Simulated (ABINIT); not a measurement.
# TiP (F-43m) in ABINIT: reference runs

Reference runs on TiP: the cell as given and a disturbed copy.

Program: ABINIT 10.8.3 (patched build). These are calculated values, not measurements. Logs are shortened: lines on timing, memory, paths and dates and some standing lists are left out, and cuts for length are marked. The log counts tension as positive stress, the text compression.

### 1 The structure

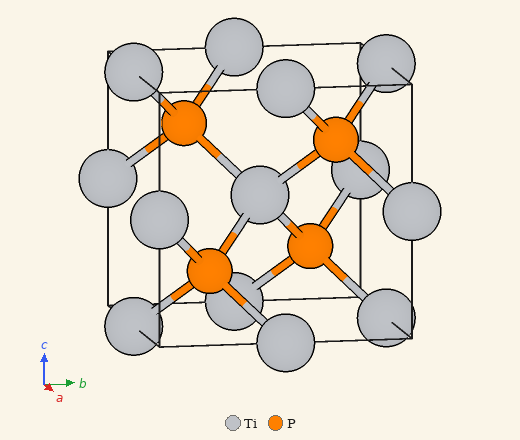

The structure, seen slightly off an axis (titanium light grey, phosphorus orange).

The cell was built by a generator and needn't be a form met in nature.

### 2 Single point, PBE

The input, run.abi:

```
pp_dirpath "./"
pseudos "Ti.GGA_PBE-JTH.xml, P.GGA_PBE-JTH.xml"

acell 3*1.0 Angstrom
rprim
     0.0000000000     2.7753000000     2.7753000000
     2.7753000000     0.0000000000     2.7753000000
     2.7753000000     2.7753000000     0.0000000000
ntypat 2
znucl 22 15
natom 2
typat 1 2
xcart
     5.2445569137     5.2445569137     5.2445569137
     2.6222784568     2.6222784568     2.6222784568

ecut 20.0
pawecutdg 40.0
pawxcdev 0

kptopt 1
ngkpt 8 8 8
nshiftk 1
shiftk 0.0 0.0 0.0

ixc 11

nband 13
occopt 3
tsmear 0.00183747

nstep 100
tolvrs 1.0e-9

iomode 3
prtwf 0
prteig 0
prtebands 0
enunit 1
prtden 1
prtvha 1
prtvclmb 1
prtpot 1
```

Potentials or basis: JTH PAW PBE v2.0.

Command:

```console
> abinit run.abi > log 2>&1
```

run.abo:

```text
.Version 10.8.3 of ABINIT
 Symmetries : space group F-4 3 m (#216); Bravais cF (face-center cubic)
================================================================================
 Values of the parameters that define the memory need of the present run
     intxc =       0    ionmov =       0      iscf =      17    lmnmax =      18
     lnmax =       6     mgfft =      30  mpssoang =       3    mqgrid =    3001
     natom =       2  nloc_mem =       2    nspden =       1   nspinor =       1
    nsppol =       1      nsym =      24    n1xccc =       1    ntypat =       2
    occopt =       3   xclevel =       2
       mpw =        1249          nfft =       27000          nkpt =          29
 PAW method is used; the additional fine FFT grid is defined by:
   mgfftf=        45    nfftf =     91125
================================================================================
================================================================================

--------------------------------------------------------------------------------
------------- Echo of variables that govern the present computation ------------
--------------------------------------------------------------------------------
 -outvars: echo values of preprocessed input variables --------
            acell      1.8897261259E+00  1.8897261259E+00  1.8897261259E+00 Bohr
              amu      4.78800000E+01  3.09737620E+01
             ecut      2.00000000E+01 Hartree
           enunit           1
              ixc          11
         kptrlatt        8    0    0      0    8    0      0    0    8
          kptrlen      5.93353882E+01
            natom           2
            nband          13
            ngfft          30      30      30
          ngfftdg          45      45      45
             nkpt          29
            nstep         100
             nsym          24
           ntypat           2
           occopt           3
        pawecutdg      4.00000000E+01 Hartree
         pawxcdev           0
        prtebands           0
           prteig           0
           prtpot           1
         prtvclmb           1
           prtvha           1
            prtwf           0
            rprim      0.0000000000E+00  2.7753000000E+00  2.7753000000E+00
                       2.7753000000E+00  0.0000000000E+00  2.7753000000E+00
                       2.7753000000E+00  2.7753000000E+00  0.0000000000E+00
          spgroup         216
           tolvrs      1.00000000E-09
           tsmear      1.83747000E-03 Hartree
            typat      1  2
           useylm           1
           xangst      2.7752999981E+00  2.7752999981E+00  2.7752999981E+00
                       1.3876499981E+00  1.3876499981E+00  1.3876499981E+00
            xcart      5.2445569137E+00  5.2445569137E+00  5.2445569137E+00
                       2.6222784551E+00  2.6222784551E+00  2.6222784551E+00
             xred      4.9999999966E-01  4.9999999966E-01  4.9999999966E-01
                       2.4999999966E-01  2.4999999966E-01  2.4999999966E-01
            znucl       22.00000   15.00000

================================================================================

 chkinp: Checking input parameters for consistency.

================================================================================
== DATASET  1 ==================================================================

--- !DatasetInfo
iteration_state: {dtset: 1, }
dimensions: {natom: 2, nkpt: 29, mband: 13, nsppol: 1, nspinor: 1, nspden: 1, mpw: 1249, }
cutoff_energies: {ecut:  20.0, pawecutdg:  40.0, }
electrons: {nelect:   1.70000000E+01, charge:   0.00000000E+00, occopt:   3.00000000E+00, tsmear:   1.83747000E-03, }
meta: {optdriver: 0, ionmov: 0, optcell: 0, iscf: 17, paral_kgb: 0, }
...

 Exchange-correlation functional for the present dataset will be:
  GGA: Perdew-Burke-Ernzerhof functional - ixc=11
  J.P.Perdew, K.Burke, M.Ernzerhof, PRL 77, 3865 (1996)

 Real(R)+Recip(G) space primitive vectors, cartesian coordinates (Bohr,Bohr^-1):
 R(1)=  0.0000000  5.2445569  5.2445569  G(1)= -0.0953369  0.0953369  0.0953369
 R(2)=  5.2445569  0.0000000  5.2445569  G(2)=  0.0953369 -0.0953369  0.0953369
 R(3)=  5.2445569  5.2445569  0.0000000  G(3)=  0.0953369  0.0953369 -0.0953369
 Unit cell volume ucvol=  2.8850703E+02 bohr^3
 Angles (23,13,12)=  6.00000000E+01  6.00000000E+01  6.00000000E+01 degrees

 Coarse grid specifications (used for wave-functions):

 getcut: wavevector=  0.0000  0.0000  0.0000  ngfft=  30  30  30
         ecut(hartree)=     20.000   => boxcut(ratio)=   2.01140

 Fine grid specifications (used for densities):

 getcut: wavevector=  0.0000  0.0000  0.0000  ngfft=  45  45  45
         ecut(hartree)=     40.000   => boxcut(ratio)=   2.08369

--- Pseudopotential description ------------------------------------------------
- pspini: atom type   1  psp file is ./Ti.GGA_PBE-JTH.xml
 Pseudopotential format is: paw10
 basis_size (lnmax)=  6 (lmn_size= 18), orbitals=   0   0   1   1   2   2
 Spheres core radius: rc_sph= 2.30802695
 Shapefunction is BESSEL type: shapef(r,l)=aa(1,l)*jl(q(1,l)*r)+aa(2,l)*jl(q(2,l)*r)
 Radius for shape functions =  2.01037111
 Compensation charge density is not taken into account in XC energy/potential

- pspini: atom type   2  psp file is ./P.GGA_PBE-JTH.xml
 Pseudopotential format is: paw10
 basis_size (lnmax)=  4 (lmn_size=  8), orbitals=   0   0   1   1
 Spheres core radius: rc_sph= 1.60765221
 Shapefunction is SIN type: shapef(r)=[sin(pi*r/rshp)/(pi*r/rshp)]**2
 Radius for shape functions =  1.60765221
 Compensation charge density is not taken into account in XC energy/potential

   4.40975592E+02                                ecore*ucvol(ha*bohr**3)
--------------------------------------------------------------------------------

================================================================================

--- !BeginCycle
iteration_state: {dtset: 1, }
solver: {iscf: 17, nstep: 100, nline: 4, wfoptalg: 10, }
tolerances: {tolvrs: 1.00E-09, }
...

     iter   Etot(hartree)      deltaE(h)  residm     nres2
 ETOT  1  -64.901571919944    -6.490E+01 2.569E+00 2.241E+01
 ETOT  2  -65.371041482418    -4.695E-01 9.233E-02 1.061E+01
 ETOT  3  -65.354213903832     1.683E-02 2.644E-02 1.181E+00
 ETOT  4  -65.354834959647    -6.211E-04 1.438E-02 2.399E-01
 ETOT  5  -65.354779035383     5.592E-05 1.876E-03 2.672E-02
 ETOT  6  -65.354736123948     4.291E-05 2.874E-03 7.142E-03
 ETOT  7  -65.354729615622     6.508E-06 3.385E-03 6.752E-05
 ETOT  8  -65.354730293022    -6.774E-07 8.442E-04 3.871E-05
 ETOT  9  -65.354730242336     5.069E-08 1.982E-04 4.282E-06
 ETOT 10  -65.354730236723     5.613E-09 9.849E-05 9.972E-08
 ETOT 11  -65.354730237446    -7.234E-10 2.842E-05 2.062E-08
 ETOT 12  -65.354730237437     9.777E-12 1.601E-05 3.653E-09
 ETOT 13  -65.354730237434     2.700E-12 3.475E-06 2.657E-10

 At SCF step   13       nres2   =  2.66E-10 < tolvrs=  1.00E-09 =>converged.

 Cartesian components of stress tensor (hartree/bohr^3)
  sigma(1 1)= -5.87573579E-06  sigma(3 2)=  0.00000000E+00
  sigma(2 2)= -5.87573579E-06  sigma(3 1)=  0.00000000E+00
  sigma(3 3)= -5.87573579E-06  sigma(2 1)=  0.00000000E+00

--- !ResultsGS
iteration_state: {dtset: 1, }
comment   : Summary of ground state results
lattice_vectors:
- [  0.0000000,   5.2445569,   5.2445569, ]
- [  5.2445569,   0.0000000,   5.2445569, ]
- [  5.2445569,   5.2445569,   0.0000000, ]
lattice_lengths: [   7.41692,    7.41692,    7.41692, ]
lattice_angles: [ 60.000,  60.000,  60.000, ] # degrees, (23, 13, 12)
lattice_volume:   2.8850703E+02
convergence: {deltae:  2.700E-12, res2:  2.657E-10, residm:  3.475E-06, diffor: null, }
etotal    :  -6.53547302E+01
entropy   :   0.00000000E+00
fermie    :   2.08148051E-01
cartesian_stress_tensor: # hartree/bohr^3
- [ -5.87573579E-06,   0.00000000E+00,   0.00000000E+00, ]
- [  0.00000000E+00,  -5.87573579E-06,   0.00000000E+00, ]
- [  0.00000000E+00,   0.00000000E+00,  -5.87573579E-06, ]
pressure_GPa:   1.7287E-01
xred      :
- [  5.0000E-01,   5.0000E-01,   5.0000E-01, Ti]
- [  2.5000E-01,   2.5000E-01,   2.5000E-01,  P]
cartesian_forces: # hartree/bohr
- [ -7.21992802E-30,   6.41771380E-30,  -5.61549957E-30, ]
- [  7.21992802E-30,  -6.41771380E-30,   5.61549957E-30, ]
force_length_stats: {min:   1.11735512E-29, max:   1.11735512E-29, mean:   1.11735512E-29, }
...

 Integrated electronic density in atomic spheres:
 ------------------------------------------------
 Atom  Sphere_radius  Integrated_density
    1        2.30803         10.14491529
    2        1.60765          1.63013627

================================================================================

 ----iterations are completed or convergence reached----

 Mean square residual over all n,k,spin=   10.544E-09; max=  34.749E-07
 reduced coordinates (array xred) for    2 atoms
       0.499999999663      0.499999999663      0.499999999663
       0.249999999663      0.249999999663      0.249999999663
 rms dE/dt=  5.5178E-29; max dE/dt=  1.3463E-28; dE/dt below (all hartree)
    1       0.000000000000      0.000000000000      0.000000000000
    2       0.000000000000      0.000000000000     -0.000000000000

 cartesian coordinates (angstrom) at end:
    1      2.77529999813102     2.77529999813102     2.77529999813102
    2      1.38764999813102     1.38764999813102     1.38764999813102

 cartesian forces (hartree/bohr) at end:
    1     -0.00000000000000     0.00000000000000    -0.00000000000000
    2      0.00000000000000    -0.00000000000000     0.00000000000000
 frms,max,avg= 6.4510528E-30 7.2199280E-30   0.000E+00  0.000E+00  0.000E+00 h/b

 cartesian forces (eV/Angstrom) at end:
    1     -0.00000000000000     0.00000000000000    -0.00000000000000
    2      0.00000000000000    -0.00000000000000     0.00000000000000
 frms,max,avg= 3.3172647E-28 3.7126363E-28   0.000E+00  0.000E+00  0.000E+00 e/A
 length scales=  1.889726125908  1.889726125908  1.889726125908 bohr
              =  1.000000000000  1.000000000000  1.000000000000 angstroms
 Fermi (or HOMO) energy (eV) =   5.66400   Average Vxc (eV)=  -9.57618
 Eigenvalues (   eV  ) for nkpt=  29  k points:
 kpt#   1, nband= 13, wtk=  0.00195, kpt=  0.0000  0.0000  0.0000 (reduced coord)
 -51.78636  -28.03889  -28.03889  -28.03889   -5.43286    2.95014    2.95014    2.95014
   6.13054    6.13054    9.25075   10.44608   10.44608
 prteigrs : prtvol=0 or 1, do not print more k-points.

--- !EnergyTerms
iteration_state     : {dtset: 1, }
comment             : Components of total free energy in Hartree
kinetic             :  1.02318383294919E+01
hartree             :  1.72981054862245E+01
xc                  : -5.47467304510376E+00
Ewald energy        : -4.15227644906730E+01
psp_core            :  1.52847432301690E+00
local_psp           : -4.90942210609461E+01
PAW spherical_terms :  1.67911755427366E+00
internal            : -6.53541229037159E+01
'-kT*entropy'       : -6.08963146458244E-04
total_energy        : -6.53547318668624E+01
total_energy_eV     : -1.77839285183172E+03
...

--- !EnergyTermsDC
iteration_state     : {dtset: 1, }
comment             : '"Double-counting" decomposition of free energy'
band_energy         : -9.50813003012770E+00
Ewald energy        : -4.15227644906730E+01
psp_core            :  1.52847432301690E+00
xc_dc               : -1.67804288796091E+01
PAW spherical_terms :  9.28727803105347E-01
internal            : -6.53541212742876E+01
'-kT*entropy'       : -6.08963146458244E-04
total_energy_dc     : -6.53547302374340E+01
total_energy_dc_eV  : -1.77839280749271E+03
...

--- !EnergyTermsWithPAWCore
iteration_state     : {dtset: 1, }
comment             : 'Components of total free energy, including PAW core contributions'
Total energy        : -1.19594737354258E+03
Total energy DC     : -1.19594737191316E+03
Total energy (eV)   : -3.25433859113338E+04
Total energy DC (eV): -3.25433858669948E+04
...

 Cartesian components of stress tensor (hartree/bohr^3)
  sigma(1 1)= -5.87573579E-06  sigma(3 2)=  0.00000000E+00
  sigma(2 2)= -5.87573579E-06  sigma(3 1)=  0.00000000E+00
  sigma(3 3)= -5.87573579E-06  sigma(2 1)=  0.00000000E+00

-Cartesian components of stress tensor (GPa)         [Pressure=  1.7287E-01 GPa]
- sigma(1 1)= -1.72870115E-01  sigma(3 2)=  0.00000000E+00
- sigma(2 2)= -1.72870115E-01  sigma(3 1)=  0.00000000E+00
- sigma(3 3)= -1.72870115E-01  sigma(2 1)=  0.00000000E+00

== END DATASET(S) ==============================================================
================================================================================

 -outvars: echo values of variables after computation  --------
            acell      1.8897261259E+00  1.8897261259E+00  1.8897261259E+00 Bohr
           etotal     -6.5354730237E+01
            fcart     -7.2199280222E-30  6.4177137975E-30 -5.6154995728E-30
                       7.2199280222E-30 -6.4177137975E-30  5.6154995728E-30
            rprim      0.0000000000E+00  2.7753000000E+00  2.7753000000E+00
                       2.7753000000E+00  0.0000000000E+00  2.7753000000E+00
                       2.7753000000E+00  2.7753000000E+00  0.0000000000E+00
           strten     -5.8757357872E-06 -5.8757357872E-06 -5.8757357872E-06
                       0.0000000000E+00  0.0000000000E+00  0.0000000000E+00
           xangst      2.7752999981E+00  2.7752999981E+00  2.7752999981E+00
                       1.3876499981E+00  1.3876499981E+00  1.3876499981E+00
             xred      4.9999999966E-01  4.9999999966E-01  4.9999999966E-01
                       2.4999999966E-01  2.4999999966E-01  2.4999999966E-01
 Calculation completed.
```

Run time: 17 s. Hardware: 1 thread of Arm Neoverse V2, shared host; peak memory 0.12 GiB.

What came out:

| Property | Result |
| --- | --- |
| Free energy | -1778.3928 eV |
| Pressure | 0.2 GPa |
| Band gap on the k mesh | none (metal or under the smearing width) |
| Valence electrons inside the program's atomic spheres | Ti 10.14; P 1.63 |

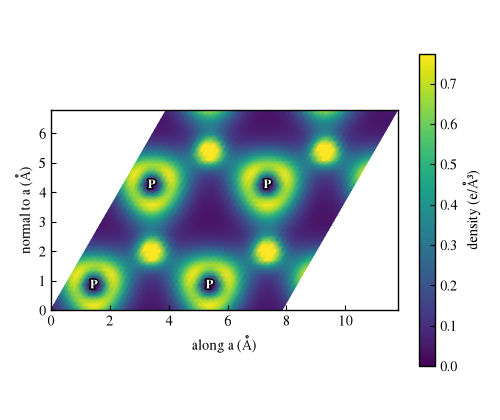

Electron density as the program wrote it (valence pseudo-density with compensation charges) in the ac plane at y = 0.250 (fractional), which holds P.

### 3 Single point, PBE

The input, run.py:

```python
import json, os
import numpy as np
from ase.units import GPa
from ase.calculators.abinit import Abinit, AbinitProfile
from ase import Atoms

atoms = Atoms(['Ti', 'P'],
              cell=[[0.0, 2.7753, 2.7753], [2.7753, 0.0, 2.7753], [2.7753, 2.7753, 0.0]],
              scaled_positions=[[0.5, 0.5, 0.5], [0.25, 0.25, 0.25]],
              pbc=True)

profile = AbinitProfile(command='abinit', pp_paths=[os.path.abspath('pseudos')])
params = dict(
    pps='pawxml', xc='PBE',
    ecut=544.2277,
    pawecutdg=1088.4554,
    pawxcdev=0,
    kptopt=1,
    ngkpt=[8, 8, 8],
    nshiftk=1,
    shiftk=[0.0, 0.0, 0.0],
    ixc=11,
    nband=13,
    occopt=3,
    tsmear=0.05,
    nstep=100,
    tolvrs=1e-09,
    prtwf=0,
    prtden=0,
)

atoms.calc = Abinit(profile=profile, directory='run', **params)
energy = atoms.get_potential_energy()
forces = atoms.get_forces()
stress = atoms.get_stress()
print(f'energy {energy:.6f} eV')
print('forces (eV/A)')
print(np.round(forces, 5))
print('stress (GPa, Voigt, tension positive)', np.round(stress / GPa, 4))
json.dump(dict(energy=energy, forces=forces.tolist(), stress=stress.tolist(), cell=atoms.cell.tolist(), frac=atoms.get_scaled_positions(wrap=False).tolist()), open('results.json', 'w'))
```

Potentials or basis: JTH PAW PBE v2.0.

Command:

```console
> python run.py
```

Wall time 18 s (1 thread of Arm Neoverse V2, shared host); peak memory 0.11 GiB.

Results (log left out):

```yaml
Free_energy: -1778.3928 eV
Pressure: 0.2 GPa
Band_gap_on_the_k_mesh: none (metal or under the smearing width)
Valence_electrons_inside_the_program's_atomic_spheres: Ti 10.14; P 1.63
```

Levels at points of the mesh, in eV from the Fermi level:
| k point | band 4 | band 5 | band 6 | band 7 | band 8 | band 9 | band 10 | band 11 | band 12 | band 13 |
| --- | --- | --- | --- | --- | --- | --- | --- | --- | --- | --- |
| (0.00, 0.00, 0.00) | -33.70 | -11.10 | -2.71 | -2.71 | -2.71 | 0.47 | 0.47 | 3.59 | 4.78 | 4.78 |
| (0.50, 0.00, 0.00) | -33.71 | -9.99 | -4.22 | -2.42 | -2.42 | 0.73 | 0.73 | 0.87 | 3.00 | 3.00 |
| (0.50, 0.50, 0.00) | -33.72 | -9.61 | -4.34 | -1.91 | -1.91 | -0.65 | 1.03 | 1.13 | 1.43 | 1.43 |

### 4 Single point, PBE (atoms moved at random, drawn with an rms of 0.05 Å)

The input, run.abi:

```
pp_dirpath "./"
pseudos "Ti.GGA_PBE-JTH.xml, P.GGA_PBE-JTH.xml"

acell 3.9248668997 3.9248668997 3.9248668997 Angstrom
rprim
     0.0000000000     0.7071067812     0.7071067812
     0.7071067812     0.0000000000     0.7071067812
     0.7071067812     0.7071067812     0.0000000000
ntypat 2
znucl 22 15
natom 2
typat 1 2
xred
     0.5076550000     0.5137530000     0.4935570000
     0.2451220000     0.2457430000     0.2646700000
chkprim 0
chksymtnons 0
tolsym 1.0e-6

ecut 20.0
pawecutdg 40.0
pawxcdev 0

kptopt 1
ngkpt 8 8 8
nshiftk 1
shiftk 0.0 0.0 0.0

ixc 11

nband 13
occopt 3
tsmear 0.05 eV

nstep 100
tolvrs 1.0e-9

iomode 3
prtwf 0
prtden 0
prteig 0
prtebands 0
```

Command:

```console
> abinit run.abi > log 2>&1
```

It took 2 min on 1 thread of Arm Neoverse V2, shared host; peak memory 0.25 GiB.

It converged, with:

```
Free energy                                           : -1778.3572 eV
Pressure                                              : 0.5 GPa
Largest force                                         : 0.810 eV/Å
Band gap on the k mesh                                : none (metal or under the smearing width)
Valence electrons inside the program's atomic spheres : Ti 10.15; P 1.61
```

Forces in eV/Å, atoms in the order of the input:
```
Ti   0.028  0.204 -0.783
P   -0.028 -0.204  0.783
```

Stress tensor (GPa, compression positive):
```
 0.63 -3.70  1.00
-3.70  0.60  0.25
 1.00  0.25  0.20
```

Levels at points of the mesh, in eV from the Fermi level:
```tsv
k point	band 6	band 7	band 8	band 9	band 10	band 11
(0.00, 0.00, 0.00)	-2.80	-2.72	-2.60	0.47	0.48	3.53
(0.50, 0.00, 0.00)	-4.22	-2.37	-2.30	0.63	0.76	0.82
(0.00, 0.50, 0.00)	-4.21	-2.34	-2.28	0.63	0.74	0.79
(0.50, 0.50, 0.00)	-4.34	-2.03	-1.79	-0.65	1.06	1.13
(0.00, 0.00, 0.50)	-4.22	-2.55	-2.51	0.71	0.79	1.06
(0.50, 0.00, 0.50)	-4.34	-1.95	-1.88	-0.63	1.04	1.12
(0.00, 0.50, 0.50)	-4.34	-1.93	-1.91	-0.63	1.04	1.12
(0.50, 0.50, 0.50)	-4.22	-2.49	-2.43	0.68	0.78	0.98
```
